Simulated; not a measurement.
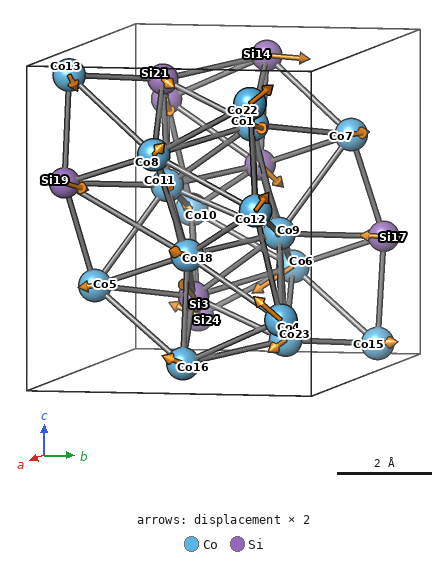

This is a relaxation of a crystal of Co₂Si (a generated structure, set up in P1) (coarse preliminary run). The starting structure is drawn; orange arrows show the displacements (the part carried along by the change of the cell is left out), magnified 2 times.

Style: ball-and-stick. Shown: the cell of the calculation, slightly off an axis.

Case: Co and Si exchanged on 3 pairs of sites drawn at random in a supercell of the crystal.

Computed with DFT PBE, scalar-relativistic, plane waves, PAW.

Input
```yaml
crystal:
  lattice:
    - [4.883012306, -3.7115556918, 0.0]
    - [-4.883012306, -3.7115556918, 0.0]
    - [0.0, 0.0, -7.0402018398]
  atoms:
    - { symbol: Co, position: [0.6059229109, 0.6414566071, 0.7787471796], spin: 0.47 }
    - { symbol: Si, position: [0.1100493095, 0.1508406861, 0.7854056876] }
    - { symbol: Si, position: [0.3969690408, 0.3554015706, 0.2177164449] }
    - { symbol: Co, position: [0.8957968525, 0.8533730175, 0.2182405347], spin: 0.47 }
    - { symbol: Co, position: [0.6493673471, 0.1050245328, 0.2805797946], spin: 0.47 }
    - { symbol: Co, position: [0.1459631526, 0.6087104894, 0.282239507], spin: 0.47 }
    - { symbol: Co, position: [0.3599371323, 0.8952063996, 0.7207912628], spin: 0.47 }
    - { symbol: Co, position: [0.8617271077, 0.3934991348, 0.7153667882], spin: 0.47 }
    - { symbol: Co, position: [0.5348596491, 0.7087332261, 0.4356726268], spin: 0.27 }
    - { symbol: Co, position: [0.039440759, 0.2125081671, 0.4374223337], spin: 0.27 }
    - { symbol: Co, position: [0.4581150825, 0.2865478706, 0.5671142338], spin: 0.27 }
    - { symbol: Co, position: [0.9623728424, 0.7896414987, 0.5625323923], spin: 0.27 }
    - { symbol: Co, position: [0.7057955732, 0.0362149395, 0.935003034], spin: 0.27 }
    - { symbol: Si, position: [0.2058085622, 0.5398726013, 0.9388899344] }
    - { symbol: Co, position: [0.2878639375, 0.9604330234, 0.0692824693], spin: 0.27 }
    - { symbol: Co, position: [0.7964946961, 0.470652637, 0.0651877642], spin: 0.27 }
    - { symbol: Si, position: [0.2720139061, 0.9763439766, 0.3974620021] }
    - { symbol: Co, position: [0.7691926294, 0.4756562255, 0.3951770131], spin: 0.47 }
    - { symbol: Si, position: [0.7314441859, 0.02966507, 0.6057862306] }
    - { symbol: Si, position: [0.2249965552, 0.5235506133, 0.6043124921] }
    - { symbol: Si, position: [0.4743655788, 0.2773873947, 0.896288195] }
    - { symbol: Co, position: [0.9782643822, 0.7760890273, 0.8943555354], spin: 0.47 }
    - { symbol: Co, position: [0.5231056215, 0.7270780487, 0.1064159361], spin: 0.27 }
    - { symbol: Si, position: [0.0186310763, 0.2275063987, 0.1070843654] }
  symmetry: { detect: false }
basis:
  ecutwfc: 420
kpoints:
  mp_grid: { grid: [2, 2, 2], shift: [0.5, 0.5, 0.5] }
hamiltonian:
  xc: pbe
scf:
  occupations: { method: gaussian, width: 0.1 }
  lower_state_search: "off"
output:
  forces: true
  stress: true
  eigenvalues: true
  populations: true
magnetization:
  spin_polarized: true
relax:
  adjacent_minimum: "off"
  f_tol: 0.04
  max_steps: 50
  cell: { stress_tol: 0.3 }
```

Launched with:
```bash
dft run input.yaml --threads 4 --pin off --max-ram 9216MiB --backend cpu --events-out ev --progress --plain --runs-dir out
```

Question: What happened in the run?

Answer: The largest move relative to the cell is that of Co6, 0.55 Å along [2 −3 −2]. By element the largest moves are Co 0.55 Å, Si 0.49 Å. The volume changes by +3.0 %, with a 6.133 → 6.064 Å (−1.1 %), b 6.133 → 6.090 Å (−0.7 %), c 7.040 → 7.438 Å (+5.6 %), α 90.0° → 94.0°, β 90.0° → 86.9°, γ 105.5° → 106.3°. Among the contacts that change: Si3–Si14 2.687 → 3.560 Å, Co4–Co13 2.700 → 3.518 Å, Co6–Co12 2.658 → 3.434 Å, Si14–Si24 2.283 → 3.059 Å. New bonds form, among them: Co22–Co23 (3.11 → 2.47 Å). The space group stays P1 (No. 1). Over 7 accepted moves (9 points after the start) the energy falls by 150 meV per atom. Largest force component: 2.3 eV/Å at the start, 0.032 eV/Å at the end. Pressure: 8.85 GPa at the start and 0.05 GPa at the end. At 2 points the geometry stayed and the basis and grid were re-selected for the new cell (energy shift of 1.2 meV per atom at most each time).

Limits of the set-up: the k-point mesh is coarse for a cell with partly filled bands.

Time and hardware: the PBE cell relaxation behind this (24 atoms in its input) took 3.5 min (wall time) on 4 threads of Intel Xeon Platinum 8488C (Sapphire Rapids), with a peak memory of 1.4 GiB. The host was shared with other jobs. The program was a development build.
